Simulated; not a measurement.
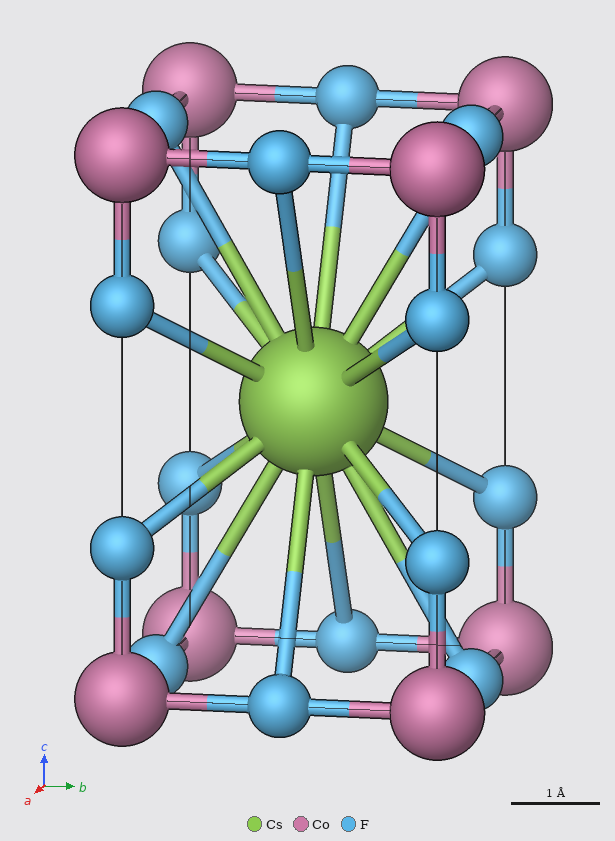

We look at a ball-and-stick model of the crystal slightly off an axis. The parallelepiped is the conventional unit cell. Cell: a = 3.68 Å, b = 3.68 Å, c = 6.33 Å, α = 90.00°, β = 90.00°, γ = 90.00°.

Shown is a generated cell, made by putting these elements into a known structure type (the compound may or may not exist in this form), as it stood before any relaxation. It was the input of a calculation with the program.

Q: What structure is drawn here?

A: The structure is one of CsCoF4. Its lattice is primitive tetragonal, its space group P4/mmm (No. 123). Atoms per cell: 6 (1 Cs, 1 Co, 4 F). About every Cs there are 16 F at about 3.0 to 3.7 Å. Co is linked to six F in an octahedral arrangement at about 1.8 Å. F takes two kinds of site: 2f with four Cs and two Co (about 3.7 Å to Cs, 1.8 Å to Co); 2g with four Cs and one Co (about 3.0 Å to Cs, 1.8 Å to Co). With all bonds counted the structure is a three-dimensional framework. Leaving out the bonds to Cs, what remains is CoF4 layers parallel to (001).

Method used: DFT, PAW plane waves, r2SCAN. It ran with wavefunction cutoff 500 eV, 7×7×4 k-mesh, Gaussian smearing of 0.03 eV, no spin polarisation (a spin-restricted run, not always the ground state).

Q: What is the electronic character?

A: A semiconductor at this level, with a gap of 0.39 eV on the k-mesh.

Q: How are the electrons shared out in a Bader analysis?

A: Cs +0.93 e; Co +1.81 e; F -0.71 to -0.66 e.

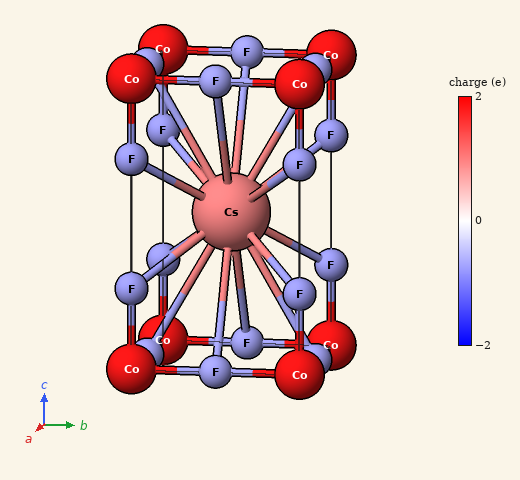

The atoms coloured by those charges. The run's cell of 6 atoms is drawn.

Q: Are forces and stress small enough to call this relaxed?

A: No. The largest force is 1.23 eV/Å, on F. The pressure is 7.6 GPa, so the cell would expand. The stress isn't hydrostatic: its largest component is 10.1 GPa in size.

Time and hardware: the run behind this (6 atoms in its input) took 77 s of wall time on one thread of AMD EPYC 7R43 (Zen 3). Launch command: `dft run input.yaml --threads 1 --pin off --max-ram 2560MiB --backend cpu --events-out ev --progress --plain --runs-dir out`. The host was shared, and the program was a development build.
